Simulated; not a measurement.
System: LiAlO$_{2}$, space group R-3m (No. 166), 4 atoms in the primitive cell, relaxed with r2SCAN.

```
Li Al O
1.0
     1.39833    0.80732    4.72018
    -1.39833    0.80732    4.72018
     0.00000   -1.61465    4.72018
Li Al O
1 1 2
Direct
  0.00000 0.00000 0.00000
  0.50000 0.50000 0.50000
  0.23846 0.23846 0.23846
  0.76154 0.76154 0.76154
```

PBE, built-in PAW set, no spin polarisation, no spin-orbit coupling, 10×10×10 k mesh, 420 eV cutoff, Fermi-Dirac smearing of 0.02 eV.

What will the band structure and density of states look like? The path is Γ–T–H2|H0–L–Γ–S0|S2–F–Γ.

An insulator. The gap along this path is 6.55 eV and indirect, from the valence-band top between Γ and S0 to the conduction-band bottom at Γ; the smallest direct gap is 6.68 eV, at Γ. The top valence band spans 1.1 eV and the lowest conduction band 4.2 eV. The direct gaps are 6.68 eV at Γ, 7.71 eV at T and 8.87 eV at F. Within the window shown, the tallest peak of the filled states lies 0.9 eV under the valence-band top, at about 3.8 states per eV and cell.

LDA, GGA and most meta-GGA functionals understate gaps. The cell is at 6 GPa in this functional. The cell was built by a generator and needn't be a form met in nature. In reduced coordinates of the cell that was run, L is (0.5, 0, 0) and F is (0.5, 0.5, 0).

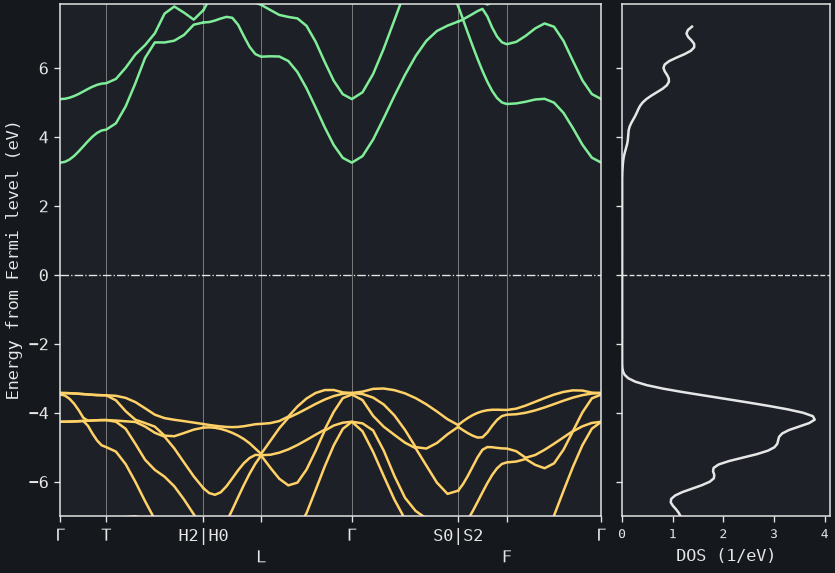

Band structure and density of states. Energies are counted from the Fermi level. The DOS curve is built from the levels of the k mesh with Gaussians 0.55 eV wide, which also blur the band edges; ripples of that width can come from the mesh.

The PBE band structure behind this (4 atoms in its input) took 4.2 s (wall time) on 2 threads of Arm Neoverse N1. Command: `dft run input.yaml --threads 2 --pin off --max-ram 2211MiB --backend cpu --events-out ev --progress --plain --runs-dir out`. The host was shared with other jobs. The program was a development build.
